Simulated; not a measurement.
System: Li, space group I4/mmm (No. 139).

Structure:
```
CELL_PARAMETERS angstrom
6.14279 0.00000 0.00000
0.00000 6.14279 0.00000
0.00000 0.00000 4.29657
ATOMIC_POSITIONS crystal
Li 0.50000 0.74997 0.00000
Li 0.50000 0.25003 0.00000
Li 0.74997 0.50000 0.50000
Li 0.25003 0.50000 0.50000
Li 0.00000 0.75003 0.00000
Li 0.00000 0.24997 0.00000
Li 0.75003 0.00000 0.50000
Li 0.24997 0.00000 0.50000
```

Computed with an electronic-structure code: harmonic phonon frequencies at the irreducible points of a q mesh with atoms at rest in the given cell, q in fractions of the reciprocal cell vectors, no long-range term at q = 0, imaginary frequencies are negative, the first points where there are many; plane waves with PAW datasets. Level: PBE, no spin polarisation.

- wave cutoff: 420 eV
- k mesh: 6×6×10
- occupations: Fermi–Dirac
- smearing width: 0.15 eV
- pressure: 0 GPa
- phonon method: linear response
- q mesh: 1×1×2

Predict the phonon frequencies at several wave vectors (in fractions of the reciprocal vectors of the given cell).

No frequency is imaginary, so the structure is stable to these displacements at the wave vectors computed. The highest mode among the wave vectors computed lies at 343.9 cm⁻¹, at (0 0 0).

| at | frequency (cm⁻¹) |
| --- | --- |
| (0 0 0) | 0.0 |
| (0 0 0) | 0.0 |
| (0 0 0) | 0.0 |
| (0 0 0) | 128.9 |
| (0 0 0) | 128.9 |
| (0 0 0) | 128.9 |
| (0 0 0) | 129.0 |
| (0 0 0) | 237.2 |
| (0 0 0) | 237.2 |
| (0 0 0) | 242.4 |
| (0 0 0) | 242.4 |
| (0 0 0) | 246.4 |
| (0 0 0) | 246.4 |
| (0 0 0) | 260.3 |
| (0 0 0) | 260.3 |
| (0 0 0) | 260.3 |
| (0 0 0) | 260.4 |
| (0 0 0) | 265.7 |
| (0 0 0) | 265.8 |
| (0 0 0) | 265.8 |
| (0 0 0) | 265.8 |
| (0 0 0) | 341.9 |
| (0 0 0) | 341.9 |
| (0 0 0) | 343.9 |
| (0 0 −0.5) | 121.6 |
| (0 0 −0.5) | 121.6 |
| (0 0 −0.5) | 121.6 |
| (0 0 −0.5) | 121.6 |
| (0 0 −0.5) | 128.1 |
| (0 0 −0.5) | 128.1 |
| (0 0 −0.5) | 128.1 |
| (0 0 −0.5) | 128.1 |
| (0 0 −0.5) | 168.6 |
| (0 0 −0.5) | 168.6 |
| (0 0 −0.5) | 168.6 |
| (0 0 −0.5) | 168.6 |
| (0 0 −0.5) | 206.0 |
| (0 0 −0.5) | 206.0 |
| (0 0 −0.5) | 221.5 |
| (0 0 −0.5) | 221.5 |
| (0 0 −0.5) | 303.5 |
| (0 0 −0.5) | 303.5 |
| (0 0 −0.5) | 303.5 |
| (0 0 −0.5) | 303.5 |
| (0 0 −0.5) | 316.5 |
| (0 0 −0.5) | 316.5 |
| (0 0 −0.5) | 316.5 |
| (0 0 −0.5) | 316.5 |

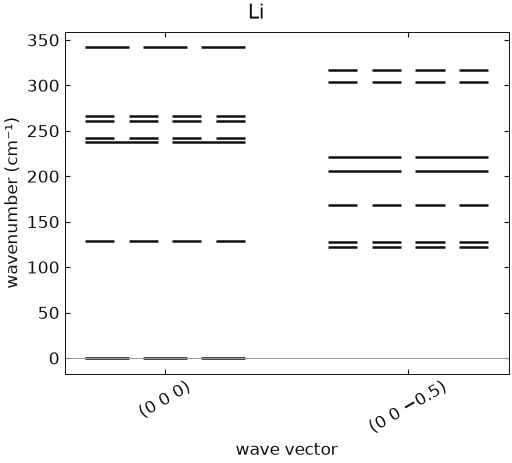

Imaginary frequencies are drawn as negative.

Limits of the calculation: metal sensitive to the k mesh.

Timing: the PBE phonon run behind this needed 3.3 min of wall time on one thread of Arm Neoverse V1, with a peak memory of 0.96 GiB. The command was `dft run input.yaml --threads 1 --pin off --max-ram 2560MiB --backend cpu --events-out ev --progress --plain --runs-dir out`. The host was shared, so the time is rough. The program was a development build.
